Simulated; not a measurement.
**Band-structure calculation of ZrTiO$_{4}$ (part 2 of 2)**

The same run, continued: ZrTiO$_{4}$ (C2/m, 12 atoms in the cell); DFT, PBE with spin-orbit coupling, plane waves, PAW; cutoff 420 eV, 8×8×4 k-mesh, fixed occupations. The structure was built on a prototype by a generator; it need not be a known phase. The geometry comes from this level: r2SCAN.

Geometry of the input (Å; fractional positions):
```
5.4459  -1.9474  0.0419
5.4459  1.9474  0.0419
-2.8623  0.0000  7.2422
Ti 0.8865  0.8865  0.8157
Ti 0.1135  0.1135  0.1843
O  0.3089  0.3089  0.2808
O  0.0806  0.0806  0.9211
O  0.9194  0.9194  0.0789
O  0.6515  0.6515  0.2029
Zr 0.8644  0.8644  0.3074
Zr 0.1356  0.1356  0.6926
O  0.3485  0.3485  0.7971
O  0.0771  0.0771  0.4083
O  0.9229  0.9229  0.5917
O  0.6911  0.6911  0.7192
```

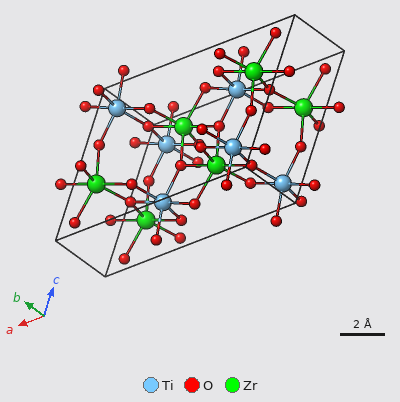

Figure 1. The input geometry (ball-and-stick view of the cell 2 times as large as that of the calculation, set on its symmetry axes, seen at an oblique angle; bonded neighbours outside the cell are drawn too). An atom can appear more than once, as a periodic image.

**Log, continued**
```
  k-point 0: bands = ["-49.0076", "-49.0076", "-48.9924", "-48.9924", "-39.9927", "-39.9927", "-39.9742", "-39.9742", "-25.7325", "-25.7325", "-25.6833", "-25.6833", "-25.1255", "-25.1255", "-25.0600", "-25.0600", "-24.9932", "-24.9932", "-24.9752", "-24.9752", "-19.4220", "-19.4220", "-19.3490", "-19.3490", "-17.8218", "-17.8218", "-17.7137", "-17.7137", "-17.6393", "-17.6393", "-17.5690", "-17.5690", "-10.0042", "-10.0042", "-9.6273", "-9.6273", "-9.2457", "-9.2457", "-9.1675", "-9.1675", "-8.7360", "-8.7360", "-8.6951", "-8.6951", "-8.4220", "-8.4220", "-8.3774", "-8.3774", "3.1679", "3.1679", "3.2863", "3.2863", "3.3129", "3.3129", "3.6499", "3.6499", "3.7090", "3.7090", "3.7926", "3.7926", "3.8089", "3.8089", "4.1305", "4.1305", "4.2212", "4.2212", "5.1662", "5.1662", "5.2278", "5.2278", "5.3223", "5.3223", "5.4640", "5.4640", "5.5161", "5.5161", "5.5918", "5.5918", "5.6198", "5.6198", "6.3838", "6.3838", "6.4413", "6.4413", "6.4565", "6.4565", "6.5203", "6.5203", "6.5730", "6.5730", "6.6392", "6.6392", "6.8754", "6.8754", "6.9164", "6.9164", "9.9573", "9.9573", "10.4706", "10.4706", "11.0145", "11.0145", "11.0265", "11.0265", "11.0454", "11.0454", "11.1228", "11.1228", "12.3734", "12.3734"]
  k-point 1: bands = ["-49.0075", "-49.0075", "-48.9924", "-48.9924", "-39.9927", "-39.9927", "-39.9743", "-39.9743", "-25.7324", "-25.7324", "-25.6833", "-25.6833", "-25.1253", "-25.1253", "-25.0600", "-25.0600", "-24.9932", "-24.9932", "-24.9753", "-24.9753", "-19.4217", "-19.4217", "-19.3500", "-19.3500", "-17.8211", "-17.8211", "-17.7155", "-17.7155", "-17.6392", "-17.6392", "-17.5707", "-17.5707", "-9.9267", "-9.9267", "-9.6588", "-9.6588", "-9.2113", "-9.2113", "-9.0928", "-9.0928", "-8.8464", "-8.8464", "-8.7051", "-8.7051", "-8.4409", "-8.4409", "-8.4098", "-8.4098", "2.9381", "2.9381", "3.3205", "3.3205", "3.4707", "3.4707", "3.5155", "3.5155", "3.7708", "3.7708", "3.8193", "3.8193", "4.0126", "4.0126", "4.1447", "4.1447", "4.1926", "4.1926", "5.2207", "5.2207", "5.2341", "5.2341", "5.3758", "5.3758", "5.4410", "5.4410", "5.6181", "5.6181", "5.6727", "5.6727", "5.7209", "5.7209", "6.1214", "6.1214", "6.3656", "6.3656", "6.4332", "6.4332", "6.5114", "6.5114", "6.5872", "6.5872", "6.6605", "6.6605", "6.7414", "6.7414", "6.9241", "6.9241", "10.1962", "10.1962", "10.4862", "10.4862", "10.9100", "10.9100", "10.9546", "10.9546", "10.9735", "10.9735", "11.1945", "11.1945", "12.1348", "12.1348"]
  k-point 2: bands = ["-49.0075", "-49.0075", "-48.9924", "-48.9924", "-39.9927", "-39.9927", "-39.9743", "-39.9743", "-25.7323", "-25.7323", "-25.6833", "-25.6833", "-25.1251", "-25.1251", "-25.0600", "-25.0600", "-24.9931", "-24.9931", "-24.9754", "-24.9754", "-19.4215", "-19.4215", "-19.3510", "-19.3510", "-17.8204", "-17.8204", "-17.7173", "-17.7173", "-17.6390", "-17.6390", "-17.5724", "-17.5724", "-9.7815", "-9.7815", "-9.7544", "-9.7544", "-9.1122", "-9.1122", "-9.0741", "-9.0741", "-8.9087", "-8.9087", "-8.7761", "-8.7761", "-8.4758", "-8.4758", "-8.4254", "-8.4254", "3.0957", "3.0957", "3.1025", "3.1025", "3.3490", "3.3490", "3.4069", "3.4069", "3.7594", "3.7594", "3.8259", "3.8259", "4.1077", "4.1077", "4.1160", "4.1160", "5.0096", "5.0096", "5.0467", "5.0467", "5.2689", "5.2689", "5.3312", "5.3312", "5.4106", "5.4106", "5.5890", "5.5890", "5.6705", "5.6705", "5.8398", "5.8398", "5.9490", "5.9490", "6.0758", "6.0758", "6.4164", "6.4164", "6.5472", "6.5472", "6.6007", "6.6007", "6.6551", "6.6551", "6.7734", "6.7734", "6.9018", "6.9018", "10.4124", "10.4124", "10.5509", "10.5509", "10.7928", "10.7928", "10.8680", "10.8680", "10.9856", "10.9856", "11.1724", "11.1724", "11.9148", "11.9148"]
  k-point 77: bands = ["-49.0075", "-49.0075", "-48.9924", "-48.9924", "-39.9929", "-39.9929", "-39.9745", "-39.9745", "-25.7312", "-25.7312", "-25.6819", "-25.6819", "-25.1235", "-25.1235", "-25.0579", "-25.0579", "-24.9926", "-24.9926", "-24.9755", "-24.9755", "-19.4255", "-19.4255", "-19.3554", "-19.3554", "-17.8277", "-17.8277", "-17.7296", "-17.7296", "-17.6415", "-17.6415", "-17.5689", "-17.5689", "-9.6389", "-9.6389", "-9.6148", "-9.6148", "-9.1161", "-9.1161", "-9.0546", "-9.0546", "-8.8033", "-8.8033", "-8.7239", "-8.7239", "-8.7199", "-8.7199", "-8.6391", "-8.6391", "2.9222", "2.9222", "2.9553", "2.9553", "3.6905", "3.6905", "3.7114", "3.7114", "3.7891", "3.7891", "3.8737", "3.8737", "3.9639", "3.9639", "4.0676", "4.0676", "4.8712", "4.8712", "4.9615", "4.9615", "5.0906", "5.0906", "5.1660", "5.1660", "5.2735", "5.2735", "5.4172", "5.4172", "5.8663", "5.8663", "5.9684", "5.9684", "5.9949", "5.9949", "6.2333", "6.2333", "6.4053", "6.4053", "6.5340", "6.5340", "6.7472", "6.7472", "6.7923", "6.7923", "6.8087", "6.8087", "6.8306", "6.8306", "10.4453", "10.4453", "10.4724", "10.4724", "10.7941", "10.7941", "10.8327", "10.8327", "11.0809", "11.0809", "11.1165", "11.1165", "11.9332", "11.9332"]
```

**File rho_z.tsv**
```
# z_ang	rho[e/angstrom^3]	m_x[e/angstrom^3]	m_y[e/angstrom^3]	m_z[e/angstrom^3]	m_norm[e/angstrom^3]
# format = dft-planar-average/11
# lattice	5.445877461	-1.947385062	0.041862668
# lattice	5.445877461	1.947385062	0.041862668
# lattice	-2.862338397	0.000000000	7.242154933
# sites	12
# site	22	7.320389176	0.000000000	5.981631976
# site	22	0.709027348	0.000000000	1.344248294
# site	8	2.561195787	0.000000000	2.059449791
# site	8	-1.758532637	0.000000000	6.677570121
# site	8	9.787949161	0.000000000	0.648310149
# site	8	6.515239472	0.000000000	1.523678310
# site	40	8.534978924	0.000000000	2.298727990
# site	40	-0.505562400	0.000000000	5.027152280
# site	8	1.514177052	0.000000000	5.802201960
# site	8	-0.329207629	0.000000000	2.963653692
# site	8	8.358624153	0.000000000	4.362226578
# site	8	5.468220737	0.000000000	5.266430479
0.000000	2.425338e-1	0.000000e0	0.000000e0	0.000000e0	0.000000e0
0.144209	2.630278e-1	0.000000e0	0.000000e0	0.000000e0	0.000000e0
0.288418	3.138474e-1	0.000000e0	0.000000e0	0.000000e0	0.000000e0
0.432627	3.726997e-1	0.000000e0	0.000000e0	0.000000e0	0.000000e0
0.576836	4.251073e-1	0.000000e0	0.000000e0	0.000000e0	0.000000e0
0.721045	4.767637e-1	0.000000e0	0.000000e0	0.000000e0	0.000000e0
0.865254	5.451644e-1	0.000000e0	0.000000e0	0.000000e0	0.000000e0
1.009463	6.436958e-1	0.000000e0	0.000000e0	0.000000e0	0.000000e0
1.153672	7.691042e-1	0.000000e0	0.000000e0	0.000000e0	0.000000e0
1.297881	8.954873e-1	0.000000e0	0.000000e0	0.000000e0	0.000000e0
1.442090	9.913252e-1	0.000000e0	0.000000e0	0.000000e0	0.000000e0
1.586299	1.043451e0	0.000000e0	0.000000e0	0.000000e0	0.000000e0
1.730508	1.055634e0	0.000000e0	0.000000e0	0.000000e0	0.000000e0
1.874716	1.032753e0	0.000000e0	0.000000e0	0.000000e0	0.000000e0
2.018925	9.831347e-1	0.000000e0	0.000000e0	0.000000e0	0.000000e0
2.163134	9.219523e-1	0.000000e0	0.000000e0	0.000000e0	0.000000e0
2.307343	8.588119e-1	0.000000e0	0.000000e0	0.000000e0	0.000000e0
2.451552	7.924297e-1	0.000000e0	0.000000e0	0.000000e0	0.000000e0
2.595761	7.241602e-1	0.000000e0	0.000000e0	0.000000e0	0.000000e0
2.739970	6.621307e-1	0.000000e0	0.000000e0	0.000000e0	0.000000e0
2.884179	6.057260e-1	0.000000e0	0.000000e0	0.000000e0	0.000000e0
3.028388	5.465097e-1	0.000000e0	0.000000e0	0.000000e0	0.000000e0
3.172597	4.803107e-1	0.000000e0	0.000000e0	0.000000e0	0.000000e0
3.316806	4.076264e-1	0.000000e0	0.000000e0	0.000000e0	0.000000e0
3.461015	3.305102e-1	0.000000e0	0.000000e0	0.000000e0	0.000000e0
3.605224	2.580958e-1	0.000000e0	0.000000e0	0.000000e0	0.000000e0
3.749433	2.073310e-1	0.000000e0	0.000000e0	0.000000e0	0.000000e0
3.893642	1.896223e-1	0.000000e0	0.000000e0	0.000000e0	0.000000e0
4.037851	2.073310e-1	0.000000e0	0.000000e0	0.000000e0	0.000000e0
4.182060	2.580958e-1	0.000000e0	0.000000e0	0.000000e0	0.000000e0
4.326269	3.305102e-1	0.000000e0	0.000000e0	0.000000e0	0.000000e0
4.470478	4.076264e-1	0.000000e0	0.000000e0	0.000000e0	0.000000e0
4.614687	4.803107e-1	0.000000e0	0.000000e0	0.000000e0	0.000000e0
4.758896	5.465097e-1	0.000000e0	0.000000e0	0.000000e0	0.000000e0
4.903105	6.057260e-1	0.000000e0	0.000000e0	0.000000e0	0.000000e0
5.047314	6.621307e-1	0.000000e0	0.000000e0	0.000000e0	0.000000e0
5.191523	7.241602e-1	0.000000e0	0.000000e0	0.000000e0	0.000000e0
5.335732	7.924297e-1	0.000000e0	0.000000e0	0.000000e0	0.000000e0
5.479940	8.588119e-1	0.000000e0	0.000000e0	0.000000e0	0.000000e0
5.624149	9.219523e-1	0.000000e0	0.000000e0	0.000000e0	0.000000e0
5.768358	9.831347e-1	0.000000e0	0.000000e0	0.000000e0	0.000000e0
5.912567	1.032753e0	0.000000e0	0.000000e0	0.000000e0	0.000000e0
6.056776	1.055634e0	0.000000e0	0.000000e0	0.000000e0	0.000000e0
6.200985	1.043451e0	0.000000e0	0.000000e0	0.000000e0	0.000000e0
6.345194	9.913252e-1	0.000000e0	0.000000e0	0.000000e0	0.000000e0
6.489403	8.954873e-1	0.000000e0	0.000000e0	0.000000e0	0.000000e0
6.633612	7.691042e-1	0.000000e0	0.000000e0	0.000000e0	0.000000e0
6.777821	6.436958e-1	0.000000e0	0.000000e0	0.000000e0	0.000000e0
6.922030	5.451644e-1	0.000000e0	0.000000e0	0.000000e0	0.000000e0
7.066239	4.767637e-1	0.000000e0	0.000000e0	0.000000e0	0.000000e0
7.210448	4.251073e-1	0.000000e0	0.000000e0	0.000000e0	0.000000e0
7.354657	3.726997e-1	0.000000e0	0.000000e0	0.000000e0	0.000000e0
7.498866	3.138474e-1	0.000000e0	0.000000e0	0.000000e0	0.000000e0
7.643075	2.630278e-1	0.000000e0	0.000000e0	0.000000e0	0.000000e0
```

**File v_z.tsv**
```
# z_ang	v_es[eV]	v_tot[eV]	b_x[eV]	b_y[eV]	b_z[eV]
# format = dft-planar-average/11
# xc	pbe
# density_cutoff_ev	1680
# datasets	Ti=:simpson_from_first_knot:soft	O=:simpson_from_first_knot:soft	Zr=:simpson_from_first_knot:soft
# lattice	5.445877461	-1.947385062	0.041862668
# lattice	5.445877461	1.947385062	0.041862668
# lattice	-2.862338397	0.000000000	7.242154933
# sites	12
# site	22	7.320389176	0.000000000	5.981631976
# site	22	0.709027348	0.000000000	1.344248294
# site	8	2.561195787	0.000000000	2.059449791
# site	8	-1.758532637	0.000000000	6.677570121
# site	8	9.787949161	0.000000000	0.648310149
# site	8	6.515239472	0.000000000	1.523678310
# site	40	8.534978924	0.000000000	2.298727990
# site	40	-0.505562400	0.000000000	5.027152280
# site	8	1.514177052	0.000000000	5.802201960
# site	8	-0.329207629	0.000000000	2.963653692
# site	8	8.358624153	0.000000000	4.362226578
# site	8	5.468220737	0.000000000	5.266430479
0.000000	1.132890e1	3.706686e0	0.000000e0	0.000000e0	0.000000e0
0.144209	1.103312e1	3.362279e0	0.000000e0	0.000000e0	0.000000e0
0.288418	1.020345e1	2.363530e0	0.000000e0	0.000000e0	0.000000e0
0.432627	9.135466e0	1.003513e0	0.000000e0	0.000000e0	0.000000e0
0.576836	7.953899e0	-6.107806e-1	0.000000e0	0.000000e0	0.000000e0
0.721045	6.849302e0	-2.311587e0	0.000000e0	0.000000e0	0.000000e0
0.865254	5.790088e0	-4.054634e0	0.000000e0	0.000000e0	0.000000e0
1.009463	4.601258e0	-5.898020e0	0.000000e0	0.000000e0	0.000000e0
1.153672	3.507718e0	-7.552833e0	0.000000e0	0.000000e0	0.000000e0
1.297881	2.539272e0	-8.980593e0	0.000000e0	0.000000e0	0.000000e0
1.442090	1.304243e0	-1.063629e1	0.000000e0	0.000000e0	0.000000e0
1.586299	-3.247672e-1	-1.266443e1	0.000000e0	0.000000e0	0.000000e0
1.730508	-1.805745e0	-1.446072e1	0.000000e0	0.000000e0	0.000000e0
1.874716	-2.787149e0	-1.562478e1	0.000000e0	0.000000e0	0.000000e0
2.018925	-3.101186e0	-1.590196e1	0.000000e0	0.000000e0	0.000000e0
2.163134	-2.647205e0	-1.523238e1	0.000000e0	0.000000e0	0.000000e0
2.307343	-1.570491e0	-1.386000e1	0.000000e0	0.000000e0	0.000000e0
2.451552	-4.190276e-1	-1.240058e1	0.000000e0	0.000000e0	0.000000e0
2.595761	6.121399e-1	-1.104120e1	0.000000e0	0.000000e0	0.000000e0
2.739970	1.854881e0	-9.353553e0	0.000000e0	0.000000e0	0.000000e0
2.884179	3.337528e0	-7.264786e0	0.000000e0	0.000000e0	0.000000e0
3.028388	4.719261e0	-5.162696e0	0.000000e0	0.000000e0	0.000000e0
3.172597	6.074230e0	-3.059944e0	0.000000e0	0.000000e0	0.000000e0
3.316806	7.469673e0	-9.280628e-1	0.000000e0	0.000000e0	0.000000e0
3.461015	8.790726e0	9.240056e-1	0.000000e0	0.000000e0	0.000000e0
3.605224	9.978824e0	2.443509e0	0.000000e0	0.000000e0	0.000000e0
3.749433	1.097922e1	3.693032e0	0.000000e0	0.000000e0	0.000000e0
3.893642	1.147565e1	4.277179e0	0.000000e0	0.000000e0	0.000000e0
4.037851	1.097922e1	3.693032e0	0.000000e0	0.000000e0	0.000000e0
4.182060	9.978824e0	2.443509e0	0.000000e0	0.000000e0	0.000000e0
4.326269	8.790726e0	9.240056e-1	0.000000e0	0.000000e0	0.000000e0
4.470478	7.469673e0	-9.280628e-1	0.000000e0	0.000000e0	0.000000e0
4.614687	6.074230e0	-3.059944e0	0.000000e0	0.000000e0	0.000000e0
4.758896	4.719261e0	-5.162696e0	0.000000e0	0.000000e0	0.000000e0
4.903105	3.337528e0	-7.264786e0	0.000000e0	0.000000e0	0.000000e0
5.047314	1.854881e0	-9.353553e0	0.000000e0	0.000000e0	0.000000e0
5.191523	6.121399e-1	-1.104120e1	0.000000e0	0.000000e0	0.000000e0
5.335732	-4.190276e-1	-1.240058e1	0.000000e0	0.000000e0	0.000000e0
5.479940	-1.570491e0	-1.386000e1	0.000000e0	0.000000e0	0.000000e0
5.624149	-2.647205e0	-1.523238e1	0.000000e0	0.000000e0	0.000000e0
5.768358	-3.101186e0	-1.590196e1	0.000000e0	0.000000e0	0.000000e0
5.912567	-2.787149e0	-1.562478e1	0.000000e0	0.000000e0	0.000000e0
6.056776	-1.805745e0	-1.446072e1	0.000000e0	0.000000e0	0.000000e0
6.200985	-3.247672e-1	-1.266443e1	0.000000e0	0.000000e0	0.000000e0
6.345194	1.304243e0	-1.063629e1	0.000000e0	0.000000e0	0.000000e0
6.489403	2.539272e0	-8.980593e0	0.000000e0	0.000000e0	0.000000e0
6.633612	3.507718e0	-7.552833e0	0.000000e0	0.000000e0	0.000000e0
6.777821	4.601258e0	-5.898020e0	0.000000e0	0.000000e0	0.000000e0
6.922030	5.790088e0	-4.054634e0	0.000000e0	0.000000e0	0.000000e0
7.066239	6.849302e0	-2.311587e0	0.000000e0	0.000000e0	0.000000e0
7.210448	7.953899e0	-6.107806e-1	0.000000e0	0.000000e0	0.000000e0
7.354657	9.135466e0	1.003513e0	0.000000e0	0.000000e0	0.000000e0
7.498866	1.020345e1	2.363530e0	0.000000e0	0.000000e0	0.000000e0
7.643075	1.103312e1	3.362279e0	0.000000e0	0.000000e0	0.000000e0
```

**Results in brief**

```json
{"quantity": "outcome", "value": "converged"}
{"quantity": "space group (tolerance 0.01 Å)", "value": "C2/m (12)"}
{"quantity": "electrons treated", "value": "96"}
{"quantity": "free energy", "value": "−17927.1664 eV"}
{"quantity": "Fermi energy", "value": "7.205 eV"}
{"quantity": "gap on the k-point mesh", "value": "2.75 eV"}
{"quantity": "net moment of the cell", "value": "0.00 μB"}
{"quantity": "integrated absolute moment", "value": "0.00 μB"}
{"quantity": "pressure", "value": "3.58 GPa"}
{"quantity": "largest force (length of the vector)", "value": "0.138 eV/Å"}
{"quantity": "hardware", "value": "1 × NVIDIA H100 80GB HBM3, 2 threads of AMD EPYC (Zen 3), 1656 GiB of memory available, shared host"}
{"quantity": "wall time", "value": "28 s (CPU time 32 s)"}
{"quantity": "peak memory", "value": "2 GiB"}
```
